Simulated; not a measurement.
Structure (in its standard cell), the geometry relaxed with the program, DFT, revPBE, plane waves (420 eV) with PAW, scalar-relativistic; the starting structure was generated, so it need not be a known form of this composition:

```
Ta
1.0
     5.33076    0.00000    0.00000
     0.00000    5.33076    0.00000
     0.00000    0.00000    5.33076
Ta
8
Direct
  0.00000 0.00000 0.00000
  0.50000 0.50000 0.50000
  0.25000 0.00000 0.50000
  0.75000 0.00000 0.50000
  0.50000 0.25000 0.00000
  0.50000 0.75000 0.00000
  0.00000 0.50000 0.25000
  0.00000 0.50000 0.75000
```

> What does the kinematic electron diffraction pattern along [111] look like at 80 kV (B = 0.5 Å²)?

The spots form a hexagonal net with both shortest vectors at d = 3.77 Å, 60.0° apart. They are 1 -1 0 (itself too weak to see) and 1 0 -1 (itself too weak to see). The pattern has symmetry 6mm. Reflections such as 0 1 -1, 1 -1 0, 1 0 -1 are allowed by the space group alone, but for these atoms absent or too weak to see.

Strongest reflections with d > 1.16 Å, one of each family (|F|² from tabulated Gaussian fits of the electron scattering factors, times a small damping for the curvature of the Ewald sphere):

```
    hkl  d (Å)  I (strongest = 100)
2 -1 -1  2.176                  100
3 -1 -2  1.425                   44
```

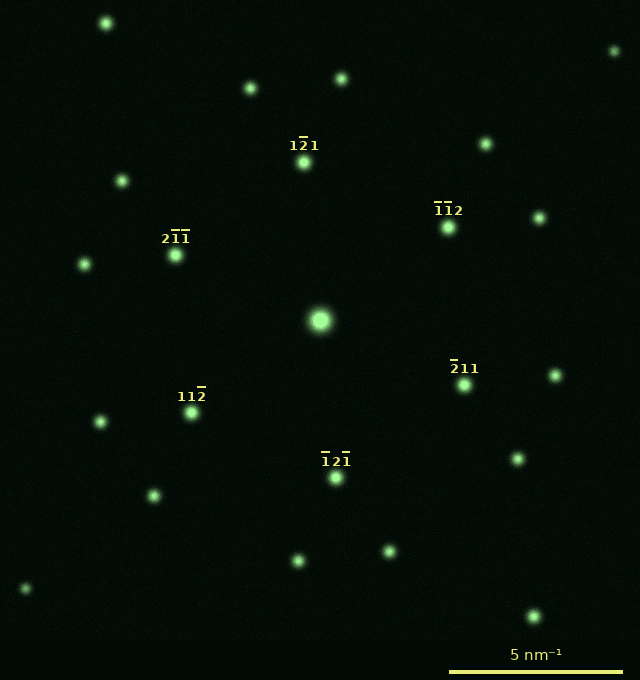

Calculated pattern, seen from the source side with [111] pointing towards the source.

Run time: the revPBE relaxation behind this (8 atoms in its input) took 6 s (wall time) on 4 threads of Intel Xeon 6975P-C (Granite Rapids), with a peak memory of 0.62 GiB. Launch command: `dft run input.yaml --threads 4 --pin off --max-ram 8192MiB --backend cpu --events-out ev --progress --plain --runs-dir out`. The host was shared, so the time is rough. The program was a development build.
